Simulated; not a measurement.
System: CsGeI₃.

```
CELL_PARAMETERS angstrom
8.31676 0.00000 0.00000
0.00000 8.31676 0.00000
0.00000 0.00000 11.76004
ATOMIC_POSITIONS crystal
Cs 0.00000 0.50000 0.25000
Cs 0.50000 0.00000 0.75000
Cs 0.50000 0.00000 0.25000
Cs 0.00000 0.50000 0.75000
Ge 0.00000 0.00000 0.00000
Ge 0.50000 0.50000 0.50000
Ge 0.00000 0.00000 0.50000
Ge 0.50000 0.50000 0.00000
I 0.25125 0.75125 0.00000
I 0.75125 0.25125 0.50000
I 0.24875 0.25125 0.00000
I 0.74875 0.75125 0.50000
I 0.25125 0.24875 0.50000
I 0.75125 0.74875 0.00000
I 0.74875 0.24875 0.00000
I 0.24875 0.74875 0.50000
I 0.00000 0.00000 0.75000
I 0.50000 0.50000 0.25000
I 0.00000 0.00000 0.25000
I 0.50000 0.50000 0.75000
```

Space group I4/mcm; a structure from a database of computed crystals, not necessarily the ambient phase; started from the SrTiO3-140 prototype, which need not be the ambient phase.

Level of theory: DFT, r2SCAN+rVV10, plane waves, PAW.

Question: What will maps of the valence pseudo-density and electron localisation function show?

Answer: Ge–I (2.94 Å): ρ is about 0.28 e/Å³ halfway; the ELF is about 0.50 at the midpoint.
Cs–I (4.16 Å): ρ is about 0.04 e/Å³ halfway; the ELF peaks at about 0.80 in the valence shell of I, 1.4 Å from its nucleus, and drops to about 0 between the two atoms (an ionic contact with no shared pair).

Question: Does the calculation give a band gap?

Answer: It is gapped, with a Kohn–Sham gap of 0.46 eV on the k-point mesh, an upper bound to the gap of this method.

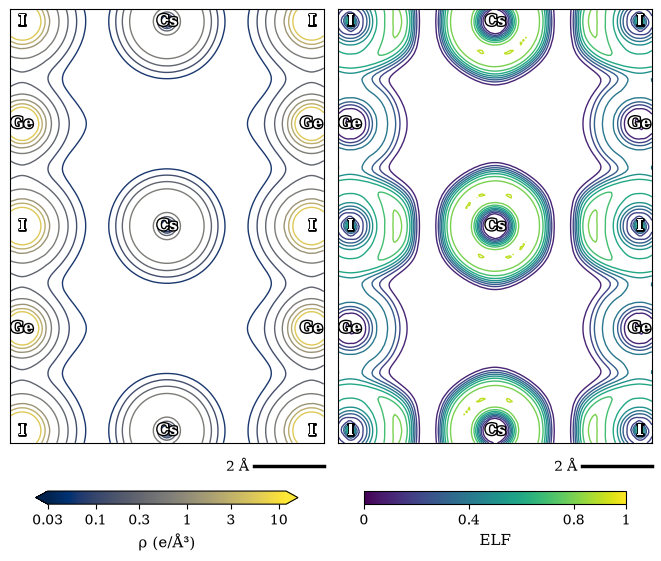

Computed valence pseudo-density and electron localisation function on the (010) plane of the conventional cell, in this order. 

The density is the valence pseudo-density of a PAW calculation; it isn't the true density close to the nuclei.

The r2SCAN+rVV10 single point behind this (10 atoms in its input) took 1.8 min of wall time on 4 threads of Arm Neoverse N1, with a peak memory of 3.2 GiB. Command: `dft run input.yaml --threads 4 --pin off --max-ram 4608MiB --backend cpu --events-out ev --progress --plain --runs-dir out`. The host was shared, so the time is rough. The program was a development build.
